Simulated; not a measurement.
The compound is Te₂W (space group P6_3/mmc, No. 194), taken as the input geometry of an electronic-structure calculation (not necessarily at equilibrium); the starting structure was generated, so it need not be a known form of this composition.

```cif
data_structure
_symmetry_space_group_name_H-M 'P6_3/mmc'
_symmetry_Int_Tables_number 194
_cell_length_a 3.5393
_cell_length_b 3.5393
_cell_length_c 14.2055
_cell_angle_alpha 90.000
_cell_angle_beta 90.000
_cell_angle_gamma 120.000
_cell_volume 154.11
loop_
_atom_site_label
_atom_site_type_symbol
_atom_site_symmetry_multiplicity
_atom_site_Wyckoff_symbol
_atom_site_fract_x
_atom_site_fract_y
_atom_site_fract_z
_atom_site_occupancy
W1 W 2 c 0.33333 0.66667 0.25000 1
Te1 Te 4 f 0.66667 0.33333 0.37667 1
```

Bonds are taken as Te–W below 3.1 Å; no other contact counts. Atoms with one bond or none are removed and atoms with two bonds are replaced by edges, until no such atom is left.

What net does this leave?

The result is a binodal (3,6)-connected, two-periodic (layers) net: Te is a 3-connected node; W is a 6-connected node, in the ratio 2:1. It is the net of the trigonal-prismatic layers of 2H-MoS2. The layers lie parallel to (001).

```csv
node,links,point symbol,coordination sequence
Te,3,4³,3 13 9 24 15 36 21 48 27 60
W,6,4³·6¹²,6 6 18 12 30 18 42 24 54 30
```

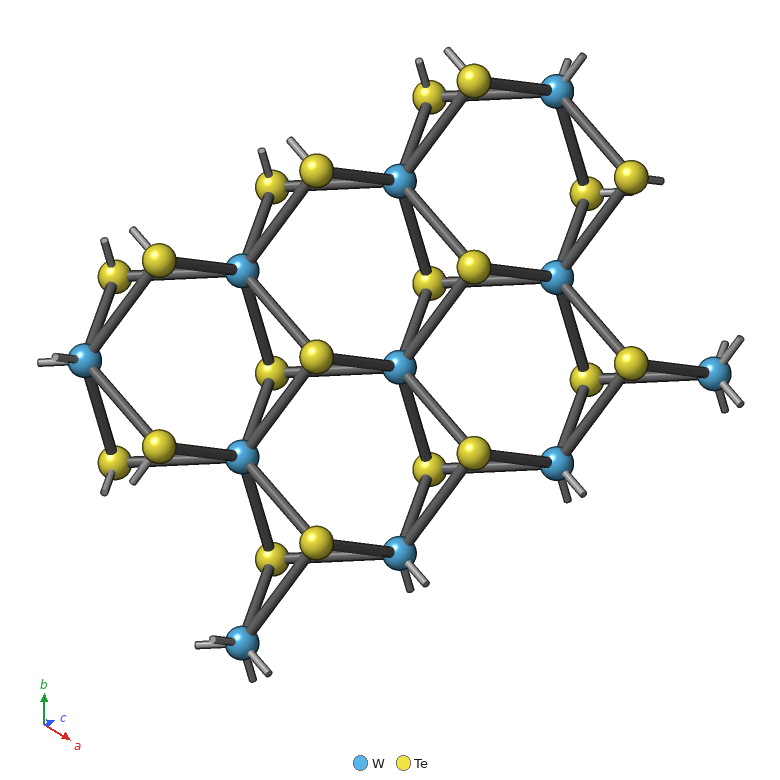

Nodes are coloured by topological kind. One layer is drawn. Edges to nodes outside the piece are drawn as stubs.

Run time: the PBE single point behind this (6 atoms in its input) needed 4 s (wall time) on 4 threads of Arm Neoverse N1, with a peak memory of 0.55 GiB. The command was `dft run input.yaml --threads 4 --pin off --max-ram 4608MiB --backend cpu --events-out ev --progress --plain --runs-dir out`. The host was shared, so the time is rough. The program was a development build.
